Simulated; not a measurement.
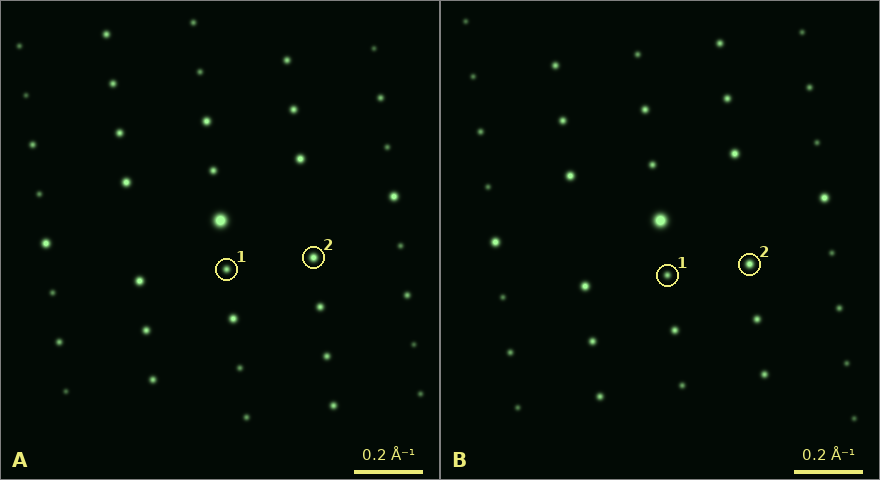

Kinematic electron diffraction patterns (200 kV, B = 0.5 Å², same scale) along [010] of the run's own cell, for the start and the end of one relaxation of LaOF with the program, DFT PBE, scalar-relativistic, plane waves, PAW. k mesh 8×8×4. The start is a known structure type, and the relaxation ends in the nearest stationary point of its symmetry, not necessarily the ground state. Spot 1 is 0 0 -1 and spot 2 is -1 0 -1 in both.

Start structure:

```
CELL_PARAMETERS angstrom
3.81949 0.00000 0.00000
0.00000 3.81949 0.00000
0.00000 0.00000 6.73382
ATOMIC_POSITIONS crystal
La 0.50000 0.00000 0.20580
La 0.00000 0.50000 0.79420
O 0.00000 0.00000 0.00000
O 0.50000 0.50000 0.00000
F 0.50000 0.00000 0.64970
F 0.00000 0.50000 0.35030
```

> Which pattern belongs to the start structure, and which to the relaxed one?

A is the start: its cell gives d(1) = 6.734 Å, d(2) = 3.322 Å and an angle of 60.4°. B is the relaxed structure, with d(1) = 6.022 Å (-10.6 %), d(2) = 3.355 Å (+1.0 %) and 56.1°.

> Name reflections whose intensity changes strongly on relaxation.

0 0 2 goes from 74 to 41 % of the strongest spot.

> Summarise the relaxation behind the change.

The volume changed by +0.0 % to 16.38 Å³ an atom; with the mean shift removed, the atoms moved by up to 0.25 Å relative to the cell; the space group stayed P4/nmm (No. 129); the free energy fell by 93 meV an atom. Relaxed cell: a = 4.040 Å, b = 4.040 Å, c = 6.022 Å, α = 90.00°, β = 90.00°, γ = 90.00°.

Run time: the PBE cell relaxation behind this (6 atoms in its input) needed 74 s on 4 threads of Arm Neoverse N1, with a peak memory of 0.5 GiB. Command: `dft run input.yaml --threads 4 --pin off --max-ram 8192MiB --backend cpu --events-out ev --progress --plain --runs-dir out`. The host was shared, so the time is rough. The program was a development build.
